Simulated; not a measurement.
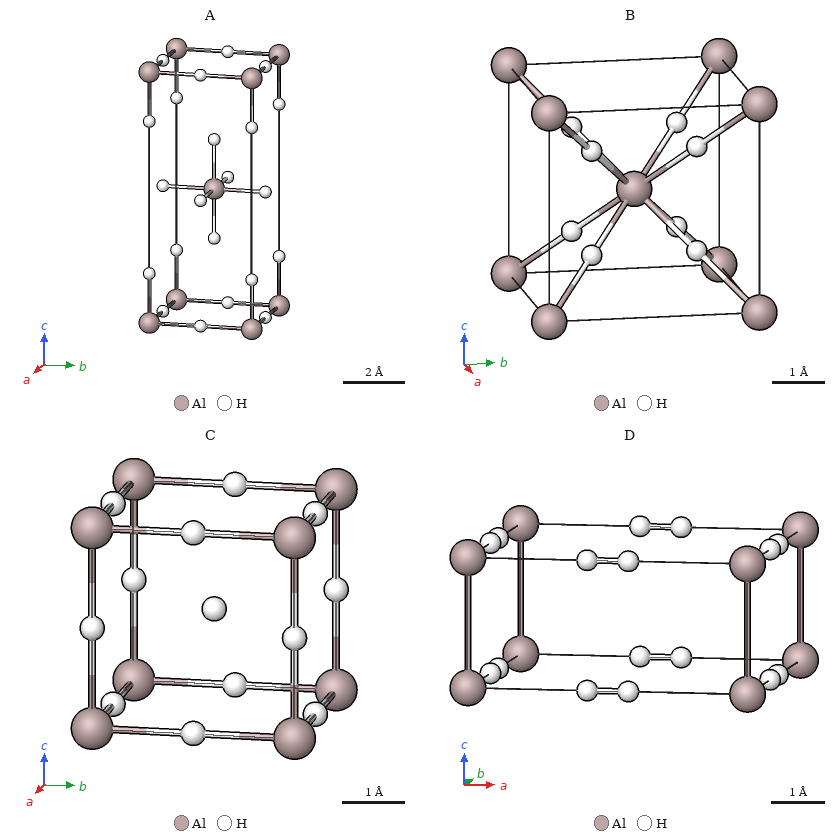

Four structures of AlH₄, each relaxed to rest (conventional cells in solid outline, small ones repeated, each panel with its own scale). Method: DFT PBE, scalar-relativistic, plane waves, PAW, without spin polarisation.

**What are the structures shown?**

A: 10 atoms a cell on a body-centred tetragonal lattice, I4/mmm; B: 10 atoms a cell on a body-centred cubic lattice, Im-3m; C: 5 atoms a cell on a primitive cubic lattice, Pm-3m; D: 5 atoms a cell on a primitive tetragonal lattice, P4/mmm.

**Rank them by energy, lowest first.**

D, then B (+74 meV/atom), A (+119 meV/atom) and C (+189 meV/atom), energies at zero smearing.

**Collect the results in a table.**

| panel | structure | E − E(lowest) (meV/atom) | volume (Å³/atom) | gap (eV) |
| --- | --- | --- | --- | --- |
| D | P4/mmm | 0 | 14.8 | metal |
| B | Im-3m | 74 | 7.2 | metal |
| A | I4/mmm | 119 | 10.3 | metal |
| C | Pm-3m | 189 | 7.8 | metal |

Some of these may be structure types tried for this composition rather than known phases, and the most stable form need not be among them. Gaps are taken on the k-mesh, the band path or extra points of each run.

Time and hardware: 4 timed runs behind this (PBE cell relaxation; inputs of 5 atoms) took 6.2 to 76 s of wall time each, on one thread of Intel Xeon at 2.7 GHz. Launch command: `dft run input.yaml --threads 1 --pin off --max-ram 2560MiB --backend cpu --events-out ev --progress --plain --runs-dir out`. The hosts were shared with other jobs. The program was a development build.
